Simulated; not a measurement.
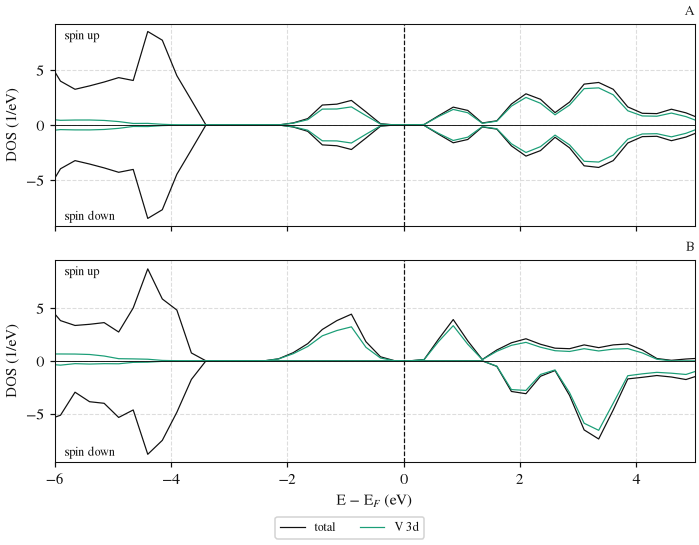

Spin-resolved densities of states of VF$_{3}$, space group Pm-3m, 8 atoms in the cell, in two magnetic states on the same cell (spin down negative; each from its own Fermi level). Method: DFT with PBEsol, PAW plane waves, Ueff = 2.48 eV on V d, spin-polarised, 6×6×3 k mesh.

Q: Which panel is which state: antiferromagnetic and ferromagnetic?

A: A is antiferromagnetic (net moment 0.0 μB, local moments 4.1 μB in all, gap 0.82 eV); B is ferromagnetic (net moment 4.0 μB, local moments 4.1 μB in all, gap 0.75 eV). Unequal spin channels mark a net moment; equal ones mean that moments cancel or are absent.

Q: Which of these states is lowest in energy?

A: The two lowest lie within 1 meV an atom, the ferromagnetic one lower, which is too close to call at this level.

The structure was built from a prototype or by substitution, so it need not be a known phase.

Run times: of two timed runs behind this (inputs of 8 atoms), the shorter took 1.9 min of wall time and the longer 2 min, on one thread (processor not recorded). The program was a development build.
